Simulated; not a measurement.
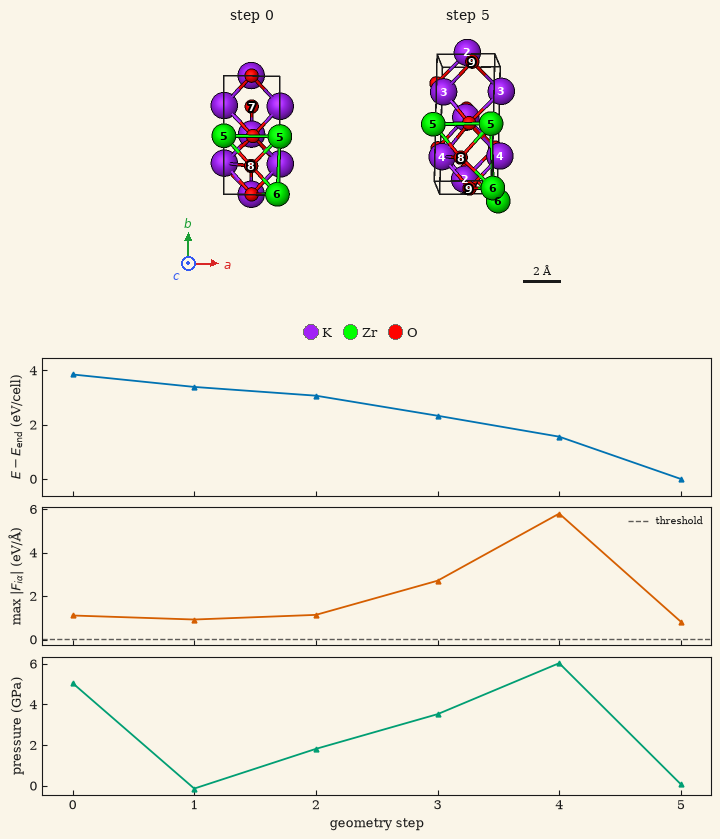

First and last geometry of a relaxation of a crystal of K₂ZrO₃ (a generated structure, set up in P1) (coarse preliminary run), with the history of the run. The picture is a ball-and-stick view of the cell of the calculation, seen along the c axis.

The calculation used an electronic-structure code, DFT PBE, scalar-relativistic, plane waves, PAW.

Input file:
```yaml
crystal:
  lattice:
    - [0.021889343, -3.0574119887, -0.0361661483]
    - [-6.4808158825, 0.0437786859, -0.0066644953]
    - [-0.0118251731, -0.1283430914, -11.0770702207]
  atoms:
    - { symbol: K, position: [0.4986453293, 0.5097676968, 0.2646481371] }
    - { symbol: K, position: [0.4925162451, 1.0032003014, 0.2706186585] }
    - { symbol: K, position: [0.010456526, 0.7477091851, 0.739854304] }
    - { symbol: K, position: [0.0120280188, 0.2619860268, 0.732696275] }
    - { symbol: Zr, position: [0.0041309107, 0.4928885695, 0.9962011785] }
    - { symbol: Zr, position: [-0.0394909761, 0.0063301913, -0.0007826669] }
    - { symbol: O, position: [0.5012000903, 0.7419890249, 1.0042135584] }
    - { symbol: O, position: [0.4913986545, 0.2416482361, 1.0004652461] }
    - { symbol: O, position: [0.4994130708, 1.0023965334, 0.8442423004] }
    - { symbol: O, position: [0.5220391476, 0.4940181824, 0.8440263963] }
    - { symbol: O, position: [0.0142811498, 0.7549799558, 0.1556148981] }
    - { symbol: O, position: [-0.0066181667, 0.2430860965, 0.1482017143] }
basis:
  ecutwfc: 420
kpoints:
  mp_grid: { grid: [6, 4, 2] }
hamiltonian:
  xc: pbe
scf:
  occupations: { method: gaussian, width: 0.2 }
  lower_state_search: "off"
output:
  forces: true
  stress: true
  eigenvalues: true
relax:
  adjacent_minimum: "off"
  f_tol: 0.025
  max_steps: 60
  cell: { stress_tol: 0.25 }
```

Run as
```bash
dft run input.yaml --threads 1 --pin off --max-ram 2560MiB --backend cpu --events-out ev --progress --plain --runs-dir out
```

Did the run converge, and what did it change?

The run was cut off at its time limit before the relaxation converged, so the last structure is only a point on the way. After 5 geometry steps the energy has fallen by 3.853 eV per cell of the calculation. Largest force component: 1.1 eV/Å at the start, 0.82 eV/Å at the end. Pressure: 5.05 GPa at the start and 0.08 GPa at the end. The atom that moves furthest relative to the cell is O11 (0.81 Å roughly along [−3 3 1]). By element the largest moves are O 0.81 Å, K 0.64 Å, Zr 0.48 Å. The drawn cell changes as follows: a 3.058 → 3.151 Å (+3.0 %), b 6.481 → 6.939 Å (+7.1 %), c 11.078 → 10.520 Å (−5.0 %), α 89.9° → 82.6°, β 88.7° → 91.8°, γ 90.8° → 88.2°; the volume changes by +3.8 %. Near-neighbour distances that change, for instance: Zr6–O12 2.259 → 3.546 Å, Zr5–O11 2.453 → 3.622 Å, K2–Zr6 3.299 → 3.838 Å, K1–O7 3.251 → 2.753 Å. Near contacts open: Zr6–O12 (2.26 → 3.55 Å). Bond angles that change, for instance: K2–O11–Zr6 82.8° → 116.1°, K1–O11–Zr6 146.8° → 113.7°, K1–O12–Zr5 83.8° → 105.7°. The space group stays P1 (No. 1).

Limits of the set-up: without a dispersion correction the spacing of layers or molecules that only dispersion holds together is unreliable.

The PBE cell relaxation behind this (12 atoms in its input) was stopped at its time limit after 5.3 min of wall time on one thread of Arm Neoverse V2, with a peak memory of 0.57 GiB. The host was shared, so the time is rough. The program was a development build.
